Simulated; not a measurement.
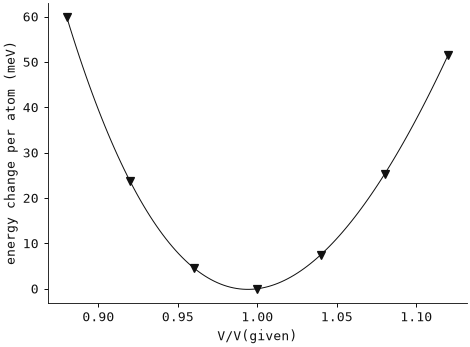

The plot gives the computed energy change per atom against V/V(given).

Method: plane-wave DFT, scalar-relativistic PAW made under PBE with cores redone for the functional, no dispersion; the given relaxed cell is scaled uniformly, energy at zero smearing counts from the unscaled cell, pressure at the given Fermi-Dirac smearing is positive in compression. Level: BLYP, no spin polarisation.

### For which of these solids was it computed?
A. Cd, P6/mmm (No. 191), 28.5 Å³/atom
B. Pt, P6/mmm (No. 191), 17.1 Å³/atom
C. Cu, P6_3/mmc (No. 194), 12.7 Å³/atom
D. Sc, Fm-3m (No. 225), 25.1 Å³/atom

D, Sc: energy change per atom from 0.00 meV to 60.02 meV, V0 24.92 Å³/atom, B0 49.3 GPa. The others give: Cd, energy change per atom from 0.00 meV to 23.34 meV, V0 28.62 Å³/atom, B0 11.1 GPa; Pt, energy change per atom from 0 meV to 187 meV, V0 17.04 Å³/atom, B0 187 GPa; Cu, energy change per atom from 0.00 meV to 82.21 meV, V0 12.7 Å³/atom, B0 115 GPa.

Cost: 28 timed runs behind this (BLYP equation of state) took 0.98 to 6.5 s of wall time each (median 2.8 s), on 2 threads of various Intel Xeon processors. The hosts were shared, and the program was a development build.
